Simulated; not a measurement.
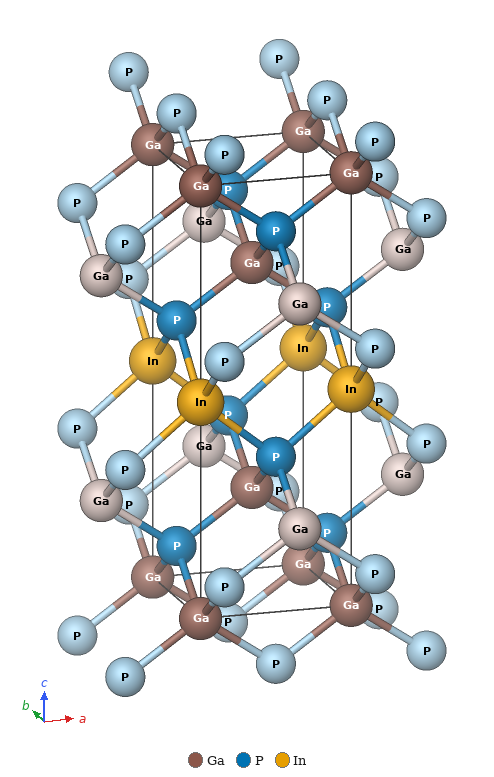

Crystal structure, ball-and-stick style, seen slightly off an axis. The conventional unit cell is outlined; an atom on or near a face, edge or corner is repeated at each equivalent position. Neighbours across the faces are drawn wherever a bond reaches them, in fainter colours.

InGa3P4, space group P-4m2 (No. 115), a = 3.927 Å, b = 3.927 Å, c = 11.177 Å, α = 90.00°, β = 90.00°, γ = 90.00°. The model was built from a structure type filled with these elements by a generator (whether the compound takes this form wasn't checked). Earlier steps of the study, as a rule a relaxation of our own, may have changed the cell and positions, so they can lie some per cent off the listed ones. It went into a calculation with the program.

This one geometry was computed with an electronic-structure code (DFT, plane waves, PAW) at five levels of theory: PBE, PBE0, PBE with spin-orbit coupling, HSE06 and r2SCAN. It was relaxed beforehand with r2SCAN.

Which level gives the highest pressure at this volume, and what does that say about its equilibrium volume?

Highest: PBE (2.2 GPa) and PBE with spin-orbit coupling (2.2 GPa), which points to the largest equilibrium volume. Lowest, with the smallest volume: PBE0 (0.2 GPa), HSE06 (0.5 GPa) and r2SCAN (0.0 GPa). Levels within 0.5 GPa of each other can't be told apart.

How does the band gap change with the level of theory?

PBE with spin-orbit coupling: a gap of 1.28 eV, direct; PBE: a gap of 1.31 eV, direct; r2SCAN: a gap of 1.73 eV, indirect; HSE06: a gap of 2.20 eV, indirect; PBE0: a gap of 2.86 eV, indirect, though the smallest direct gap is only 6 meV larger.

Collect the results in a table.

| level | cutoff (eV) | k-mesh of the run's cell | gap (eV) | pressure (GPa) |
| --- | --- | --- | --- | --- |
| PBE | 420 | 6×6×2 | 1.31 | 2.2 |
| PBE0 | 420 | 4×4×2 | 2.86 | 0.2 |
| PBE with spin-orbit coupling | 420 | 6×6×2 | 1.28 | 2.2 |
| HSE06 | 420 | 4×4×2 | 2.20 | 0.5 |
| r2SCAN | 500 | 6×6×2 | 1.73 | 0.0 |

Gaps are taken on the k-mesh, the band path or extra points of each run.

Cost: 5 timed runs behind this (inputs of 8 atoms) needed 11 s to 2.3 min of wall time each (median 41 s), on 4 threads of Intel Xeon Platinum 8259CL (Skylake/Cascade Lake). Among them: r2SCAN single point, 11 s; PBE band structure, 11 s; PBE0 single point, 2.1 min; HSE06 single point, 2.3 min. Launch command: `dft run input.yaml --threads 4 --pin off --max-ram 6451MiB --backend cpu --events-out ev --progress --plain --runs-dir out`. The times give a sense of scale, and aren't a controlled comparison. The hosts were shared with other jobs. The program was a development build.
